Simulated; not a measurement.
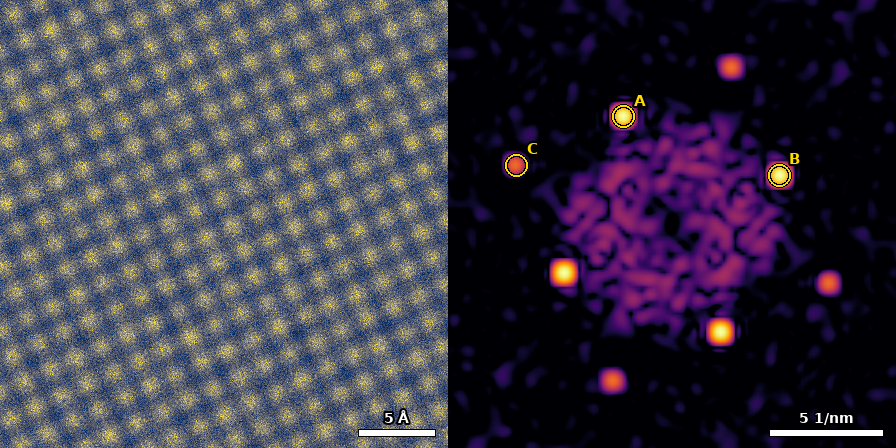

iDPC-like image of TiO2 (I4_1/amd, No. 141) along [001]. Simulated as the projected potential of neutral atoms (B = 0.5 Å²) blurred by a 1.03 Å probe, the thin-sample limit of integrated differential phase contrast. Shot noise and the speckle of an amorphous layer were added. Structure used: the geometry relaxed with the program, DFT, PAW plane waves, r2scan; the starting structure was generated, so it need not be a known form of this composition.

The right panel is the modulus of the image's Fourier transform on a logarithmic scale.

a = 3.778 Å, b = 3.778 Å, c = 9.583 Å, α = 90.00°, β = 90.00°, γ = 90.00°

### Index the marked spots and give their plane spacings (the zone axis points at the viewer; indices equivalent by symmetry, or all signs reversed, are as good).

A: (200), d = 1.89 Å; B: (0 -2 0), d = 1.89 Å; C: (220), d = 1.34 Å. A and B enclose 90°, and every spot obeys the zone law hu + kv + lw = 0 for [001].

Timing: the run behind this (6 atoms in its input) needed 18 min of wall time on 2 threads of Arm Neoverse V1. The command was `dft run input.yaml --threads 2 --pin off --max-ram 4096MiB --backend cpu --events-out ev --progress --plain --runs-dir out`. The host was shared, and the program was a development build.
